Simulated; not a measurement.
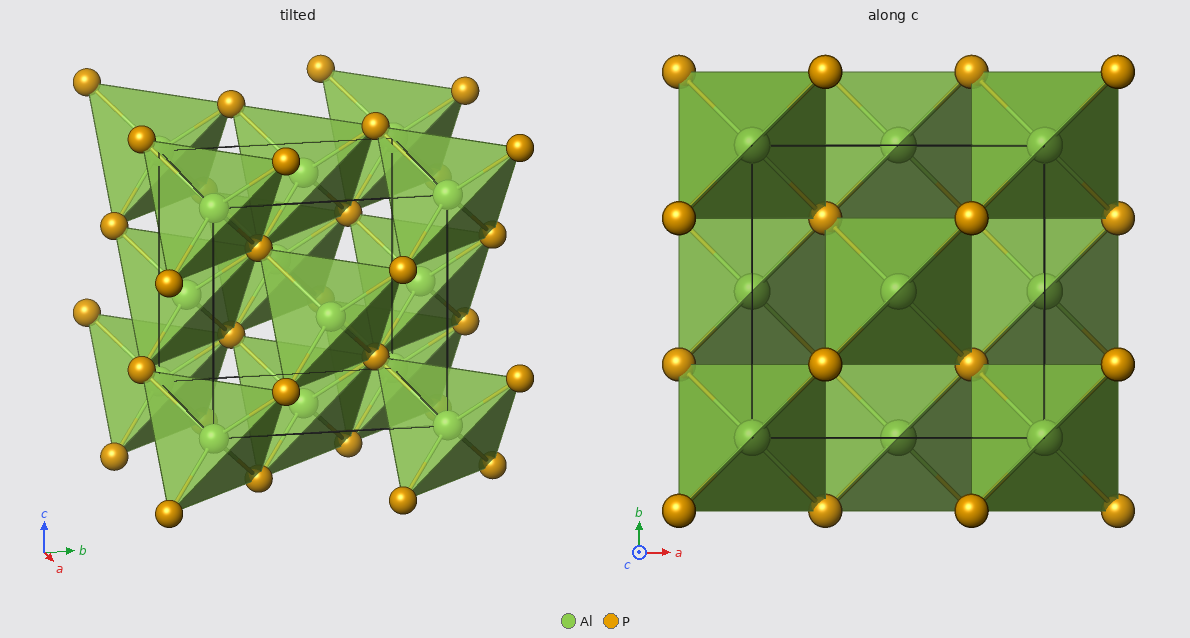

Structure drawing (polyhedral), viewed slightly off an axis and along the c axis. The edges of the drawn cell (a repeat of the simulation cell) are marked. Some neighbours outside the box are added.

AlP, a = 5.479 Å, b = 5.479 Å, c = 5.421 Å, α = 90.00°, β = 90.00°, γ = 90.00°. Strictly the space group is I-4m2 (No. 119, within 0.01 Å). It is a distorted form of a face-centred cubic structure, space group F-43m (No. 216) within 0.25 Å: zinc blende (sphalerite type). It goes back to a structure type filled with these elements by a generator (whether the compound takes this form wasn't checked). The cell was then strained or its atoms displaced on purpose. It was run through an electronic-structure code as a DFT input.

This one geometry was computed with an electronic-structure code (DFT, plane waves, PAW) at three levels of theory: r2SCAN, HSE06 and PBE. It was relaxed with r2SCAN and then strained.

How does the band gap change with the level of theory?

Answer. PBE: a gap of 1.51 eV, indirect; r2SCAN: a gap of 1.83 eV, indirect; HSE06: a gap of 2.19 eV, indirect.

Collect the results in a table.

Answer.
| level | cutoff (eV) | k-mesh of the run's cell | gap (eV) | pressure (GPa) |
| --- | --- | --- | --- | --- |
| r2SCAN | 500 | 8×8×8 | 1.83 | 1.0 |
| HSE06 | 420 | 6×6×6 | 2.19 | 0.9 |
| PBE | 420 | 8×8×8 | 1.51 | 2.3 |

Gaps are taken on the k-mesh, the band path or extra points of each run.

Wall times with 2 atoms in the input: PBE single point, 0.99 s; r2SCAN single point, 2 s; HSE06 single point, 19 s. They ran on 4 threads (processor not recorded). Each time covers all that its run computed. The program was a development build.
